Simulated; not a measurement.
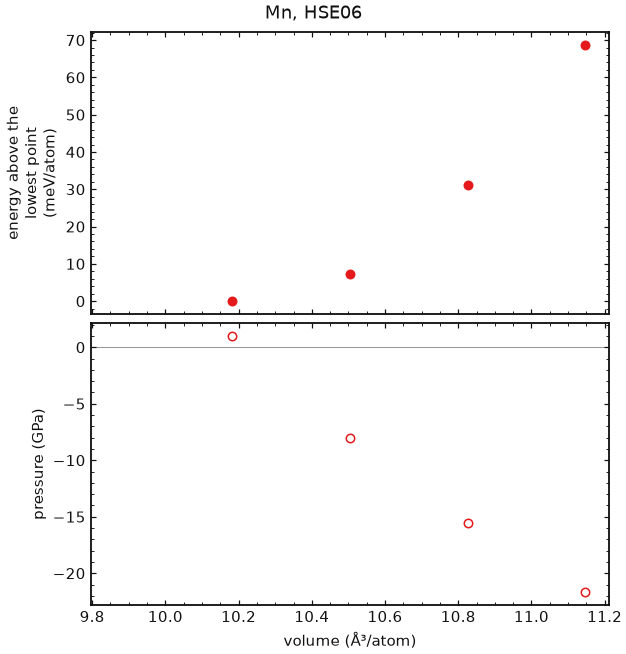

Plotted: energy above the lowest point and pressure against volume for Mn, space group Fm-3m (No. 225) (one of a set of cubic test structures, which need not be the stable phase).

Method: equation of state of a cubic crystal from periodic Kohn-Sham density functional theory without spin, third-order Birch-Murnaghan fit to the free energies; pressure corrected for the finite basis (development build). Level: HSE06.

structure type fcc; atoms in cell 1; space group number 225; lattice centring face-centred primitive; k mesh 6×6×6; occupation method Fermi–Dirac; occupation width 0.1 eV; wave cutoff 700 eV; datasets hard PAW; density tolerance 1e-10 eV; bands 12; density cutoff ratio 4; search for lower states default; exchange singularity regularized.

The point at volume 9.86 Å³/atom is left out of the plot. What does the calculation give there?

| volume (Å³/atom) | energy above the lowest point (meV/atom) | pressure (GPa) |
| --- | --- | --- |
| 9.86 | 12.5 | 11.7 |

Caveats: coarse k-mesh, values are not converged in k; cubic model structure, not the ambient form; known magnet treated without spin, far from its ground state; pseudopotentials made with PBE, not this functional.
